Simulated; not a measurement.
## A series of single points on PbS

System: PbS (2 atoms in the cell).
Method: DFT PBE, scalar-relativistic, plane waves, PAW, no spin polarisation.

The 6 runs differ only in the geometry, by an even scaling of the cell at fixed fractional positions. The structure was made by a generator, so it may or may not be a known phase.

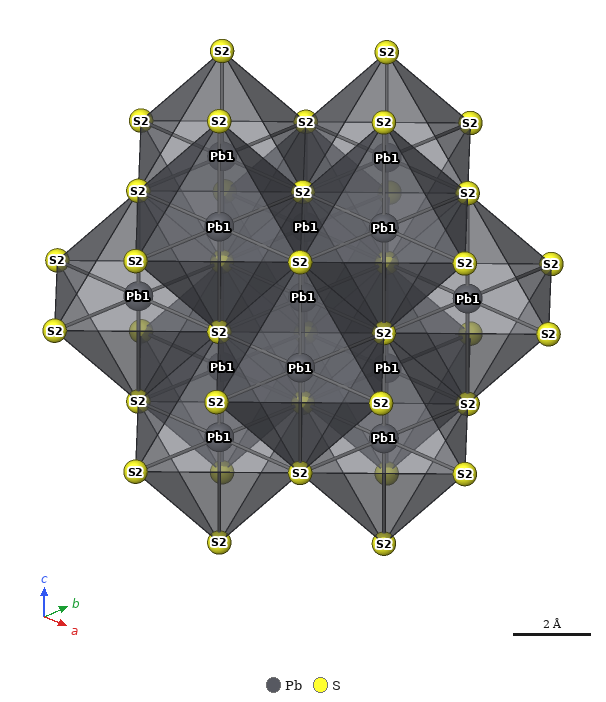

Figure 1. The structure of run 4 (polyhedral view of the cell 4 times as large as that of the calculation, set on its symmetry axes, seen at an oblique angle; polyhedra are completed across the faces of the cell; atoms are numbered from 1 in the order of the input).

**Input of run 4**
```yaml
crystal:
  lattice:
    - [0.0, 3.0347815725, 3.0347815725]
    - [3.0347815725, 0.0, 3.0347815725]
    - [3.0347815725, 3.0347815725, 0.0]
  atoms:
    - { symbol: Pb, position: [0.5, 0.5, 0.5] }
    - { symbol: S, position: [0.0, 0.0, 0.0] }
basis:
  ecutwfc: 420
kpoints:
  mp_grid: { grid: [10, 10, 10] }
hamiltonian:
  xc: pbe
scf:
  occupations: { method: gaussian, width: 0.02 }
output:
  forces: true
  stress: true
  eigenvalues: true
```

Command:
```bash
dft run input.yaml --threads 1 --pin off --max-ram 2048MiB --backend cpu --events-out ev --progress --plain --runs-dir out
```

Lattice vectors (Å) and fractional positions of run 4:
```
   0.000000    3.034782    3.034782
   3.034782    0.000000    3.034782
   3.034782    3.034782    0.000000
Pb  0.500000  0.500000  0.500000
S   0.000000  0.000000  0.000000
```

Run 5 differs from it as follows:
```diff
-    - [0.0, 3.0347815725, 3.0347815725]
-    - [3.0347815725, 0.0, 3.0347815725]
-    - [3.0347815725, 3.0347815725, 0.0]
+    - [0.0, 3.0639639548, 3.0639639548]
+    - [3.0639639548, 0.0, 3.0639639548]
+    - [3.0639639548, 3.0639639548, 0.0]
```

**Results, with one run withheld**

```csv
run,volume per atom (Å³),"free energy per atom, from the lowest run given (meV)",pressure (GPa),gap on the mesh (eV)
1,23.880,75.94,8.76,0.01
2,24.694,38.33,6.07,0.14
3,25.508,13.68,3.70,0.27
4,27.950,0.00,−1.49,0.59
5,28.764,?,?,?
6,29.850,34.15,−4.11,0.76
```

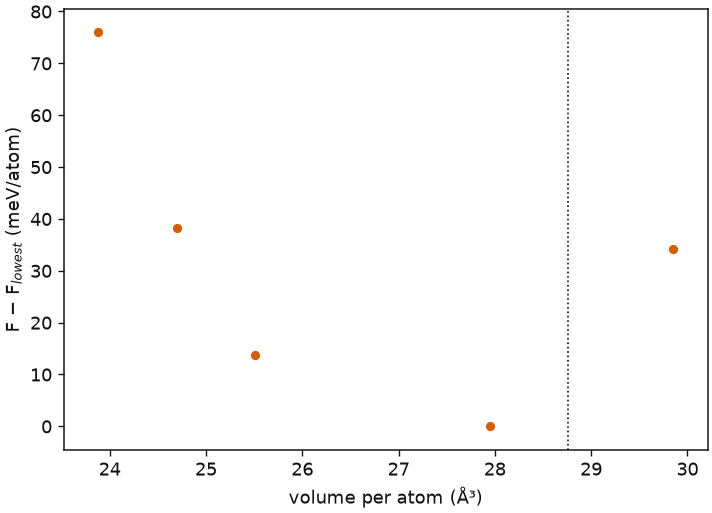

Figure 2. Free energy per atom of the runs given; the dotted line marks run 5.

Fit the runs given and predict run 5.

A cubic polynomial in V^(−2/3) (the Birch–Murnaghan form), fitted to the 5 runs given, misses them by at most 0.02 meV per atom. With x = V^(−2/3) − 0.11328 Å⁻², it reads F = 1.2147 + 4121.8 x + 8.2673e+05 x² + 1.097e+06 x³ (meV per atom). At run 5 it gives 10.79 meV per atom, and the run itself gives 10.81. The slope of the fit gives a pressure −dF/dV of −2.73 GPa there, and the run prints −2.73 GPa. The fit has its minimum at 27.123 Å³ per atom, where V d²F/dV² gives 52.7 GPa: the bulk modulus at this level, since symmetry fixes the shape and the positions. The gap on the mesh goes, without turning, from 0.01 eV in run 1 to 0.76 eV in run 6; run 5 has 0.67 eV. These are gaps of this functional on this mesh, which can miss the band edges; they aren't the measured gap.

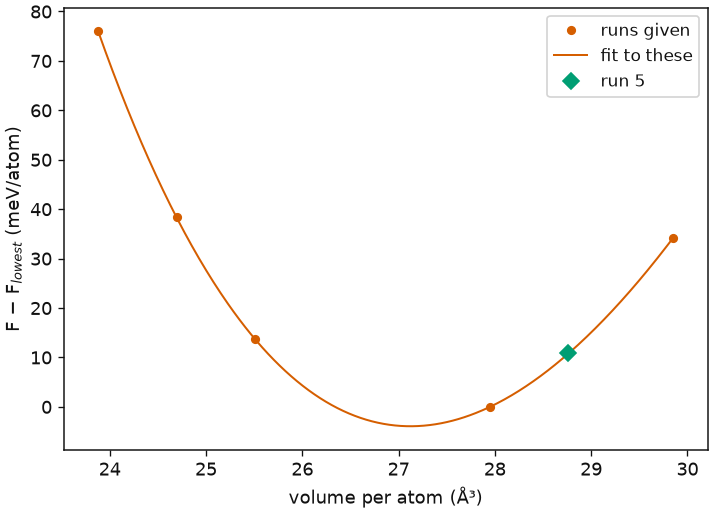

Figure 3. The fit and the withheld run.

**Output, shortened to warnings, some set-up lines, iterations and results (run 5)**
```
Basis set: ecut = 420 eV, 1139 PW (Γ), exchange–correlation on 60×60×60 points (8 copies of the dense FFT grid, shifted against one another)
Symmetry: 48 space group operations
k-points: 47 of 1000
Initial density: superposition of atomic densities (neutral atoms: chi_scale 0, normalization atom), corrected by the library's trained network
[...]
SCF iter   1: F=—  HF=-12809.543105 eV  |F-HF|=—  |Δ(HF+E_count)|=         —  Δρ=1.25e-3  dr2=1.74e-3  ethr=1.77e-3  ⟨swp⟩=6.3  Hψ=3921  notcnv=0
SCF iter   2: F=—  HF=-12809.541599 eV  |F-HF|=—  |Δ(HF+E_count)|=   1.51e-3  Δρ=4.61e-4  dr2=1.13e-4  ethr=8.69e-6  ⟨swp⟩=2.1  Hψ=1596  notcnv=0
SCF iter   3: F=—  HF=-12809.541608 eV  |F-HF|=—  |Δ(HF+E_count)|=   8.13e-6  Δρ=1.60e-4  dr2=1.39e-5  ethr=5.66e-7  ⟨swp⟩=2.1  Hψ=1017  notcnv=0
SCF iter   4: F=—  HF=-12809.541600 eV  |F-HF|=—  |Δ(HF+E_count)|=   7.89e-6  Δρ=4.81e-5  dr2=1.51e-6  ethr=6.94e-8  ⟨swp⟩=2.2  Hψ=798  notcnv=0
SCF iter   5: F=-12809.541600 eV  HF=-12809.541600 eV  |F-HF|=1.39e-8  |Δ(HF+E_count)|=   6.25e-7  Δρ=6.79e-6  dr2=3.27e-8  ethr=7.57e-9  ⟨swp⟩=2.3  Hψ=900  notcnv=0
SCF iter   6: F=-12809.541600 eV  HF=-12809.541600 eV  |F-HF|=7.28e-11  |Δ(HF+E_count)|=   2.59e-9  Δρ=5.36e-7  dr2=2.13e-10  ethr=1.64e-10  ⟨swp⟩=2.0  Hψ=2237  notcnv=0
SCF 1 converged in 6 iterations: F = -12809.541600 eV  dr2 = 2.13e-10
SCF converged after 6 iterations
Free energy (F): -12809.541600 eV
Harris-Foulkes:  -12809.541600 eV  (|F-HF|=7.28e-11)
Internal energy: -12809.541600 eV  (E = F + TS)
E sigma→0 (E₀):  -12809.541600 eV
Fermi energy:    7.241250 eV
--- Per-component energies (eV) ---
  E_band       = -78.726106
  E_kinetic    = 390.929021
  E_local      = -1292.785112  (includes V_loc(G=0)·N_el)
  E_nonlocal   = 378.330554
  E_hartree    = 499.406985
  E_xc         = -317.415061
  E_vxc        = -218.964907  (∫ρ·V_xc dr)
  E_paw        = -11003.161573  (= ΣΔE_a)
  E_vpaw       = -335.049986  (= ΣTr[D̂ρ^β])
  E_aug_tail   = 0.000046  (compensation charges beyond the density's cutoff)
  E_ewald      = -1464.846460
  E_smearing   = -0.000000  (= −TS)
  E_closure    = 0.000000  (closes the sum)
  Σ components = -12809.541600   (vs F -12809.541600, Δ=0.00e0)
--- Forces (eV/Å), atoms counted from 1 ---
  atom   1  Pb     0.00000000    -0.00000000    -0.00000000
  atom   2  S     -0.00000000     0.00000000     0.00000000
  max |Σ_I F_I| component: 3.09e-29 eV/Å
--- Stress (GPa, compression-positive) ---
       -2.733437      -0.000000       0.000000
        0.000000      -2.733437      -0.000000
       -0.000000       0.000000      -2.733437
  P = ⅓ Tr σ = -2.7334 GPa (-27.334 kbar)
```

Notes: Spin–orbit coupling is left out, which matters for Pb.

Run times: 6 timed runs behind this (PBE single point; inputs of 2 atoms) needed 1.3 to 1.6 s of wall time each (median 1.5 s), on one thread of Intel Xeon Platinum 8488C (Sapphire Rapids). The hosts were shared, so the times are rough. The program was a development build.
